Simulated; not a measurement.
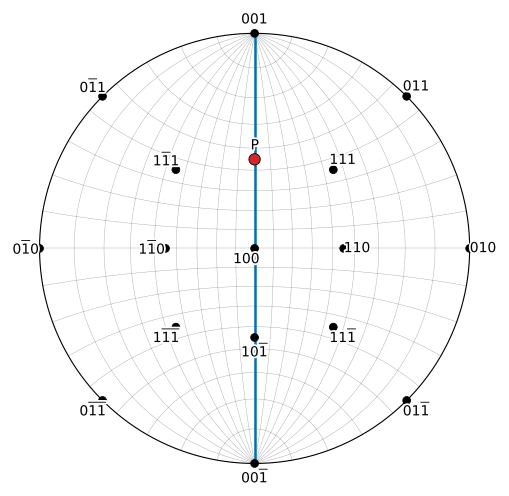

For Ca, coordinates from a relaxation with DFT PBE, scalar-relativistic, plane waves, PAW; the starting structure was generated, so it need not be a known form of this composition: stereographic projection of plane normals (upper hemisphere) centred on (1 0 0). The drawing is computed from the coordinates (standard cell, symmetry found to 0.002 Å).

a = 5.526 Å, b = 5.526 Å, c = 5.526 Å, α = 90.00°, β = 90.00°, γ = 90.00°.

### Index the pole marked P.

P is (1 0 1), 45.0° from the centre.

### Which zone does the coloured great circle trace?

The zone [0 1 0]: its poles satisfy k = 0.

### What is the angle between the normals of (1 0 0) and (0 −1 0), and what are their d_hkl = 1/|g|?

90.0°; d = 5.526 Å and 5.526 Å.

Time and hardware: the PBE cell relaxation behind this needed 8.4 s (wall time) on one thread (processor not recorded). The program was a development build.
